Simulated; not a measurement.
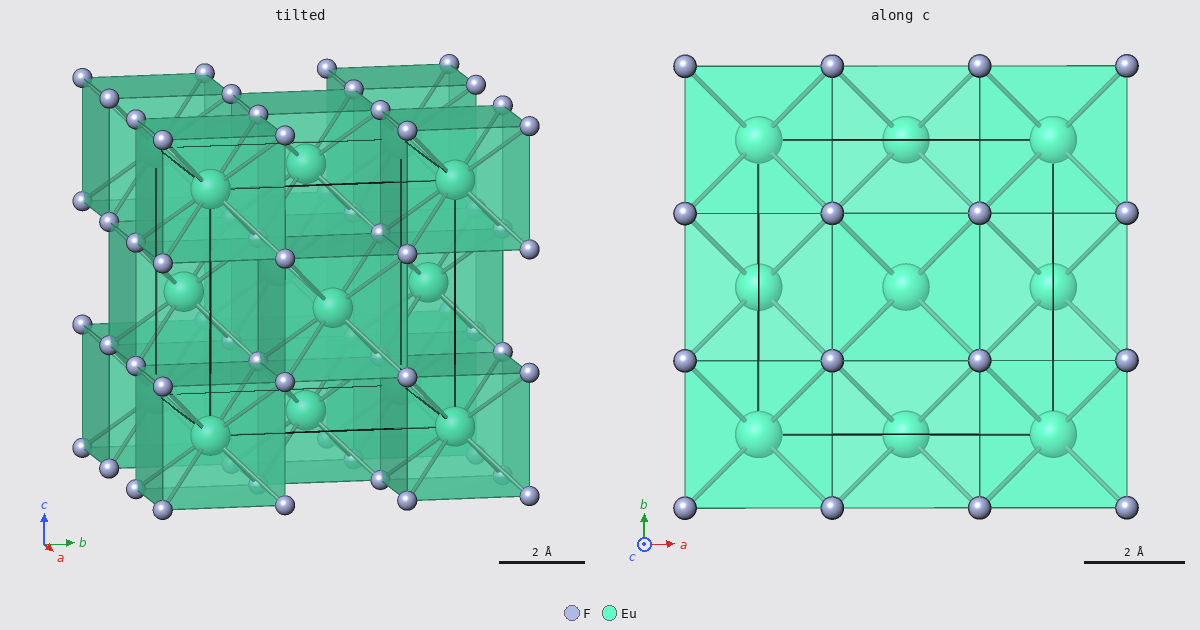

View slightly off an axis and along the c axis, drawn as a polyhedral model. The drawn cell (a repeat of the simulation cell) is outlined; an atom on or near a face, edge or corner is repeated at each equivalent position. A few atoms beyond the faces are included.

EuF₂, a = 5.907 Å, b = 5.907 Å, c = 5.907 Å, α = 89.94°, β = 89.94°, γ = 89.94°. Within 0.01 Å the space group is Fm-3m (No. 225), face-centred cubic: fluorite (CaF₂ type). The structure was taken from a structure type filled with these elements by a generator (whether the compound takes this form wasn't checked). Earlier steps of the study, as a rule a relaxation of our own, may have changed the cell and positions, so they can lie some per cent off the listed ones. It was run through an electronic-structure code as a DFT input.

This one geometry was computed with an electronic-structure code (DFT, plane waves, PAW) at four levels of theory: PBE+U with spin-orbit coupling (U_eff = 6.00 eV on Eu f), PBE+U (U_eff = 7.00 eV on Eu f), HSE06 and PBE+U (U_eff = 5.00 eV on Eu f).

Q: Which level gives the highest pressure at this volume, and what does that say about its equilibrium volume?

A: Highest: PBE+U with spin-orbit coupling (U_eff = 6.00 eV on Eu f) (0.0 GPa), PBE+U (U_eff = 7.00 eV on Eu f) (0.1 GPa) and PBE+U (U_eff = 5.00 eV on Eu f) (-0.1 GPa), which points to the largest equilibrium volume. Lowest, with the smallest volume: HSE06 (-1.6 GPa). Levels within 0.5 GPa of each other can't be told apart.

Q: How does the band gap change with the level of theory?

A: PBE+U (U_eff = 5.00 eV on Eu f): a gap of 2.07 eV on the k-mesh; PBE+U with spin-orbit coupling (U_eff = 6.00 eV on Eu f): a gap of 2.33 eV on the k-mesh; HSE06: a gap of 2.45 eV on the k-mesh; PBE+U (U_eff = 7.00 eV on Eu f): a gap of 3.01 eV on the k-mesh.

Q: Collect the results in a table.

A:
| level | cutoff (eV) | k-mesh of the run's cell | gap (eV) | pressure (GPa) | absolute moment (μB/atom) |
| --- | --- | --- | --- | --- | --- |
| PBE+U with spin-orbit coupling (U_eff = 6.00 eV on Eu f) | 420 | 8×8×8 | 2.33 | 0.0 | 2.34 |
| PBE+U (U_eff = 7.00 eV on Eu f) | 420 | 8×8×8 | 3.01 | 0.1 | 2.35 |
| HSE06 | 420 | 6×6×6 | 2.45 | -1.6 | 2.35 |
| PBE+U (U_eff = 5.00 eV on Eu f) | 420 | 8×8×8 | 2.07 | -0.1 | 2.35 |

Gaps are taken on the k-mesh or band path of each run.

Run times: 4 timed runs behind this (inputs of 3 atoms) needed 5.6 s to 1.9 min of wall time each, on 2 threads of Arm Neoverse V1. For example: PBE+U single point (2 runs), 5.6 to 6.2 s each; HSE06 single point, 1.9 min. Launch command: `dft run input.yaml --threads 2 --pin off --max-ram 2662MiB --backend cpu --events-out ev --progress --plain --runs-dir out`. Each time covers all that its run computed. The hosts were shared with other jobs. The program was a development build.
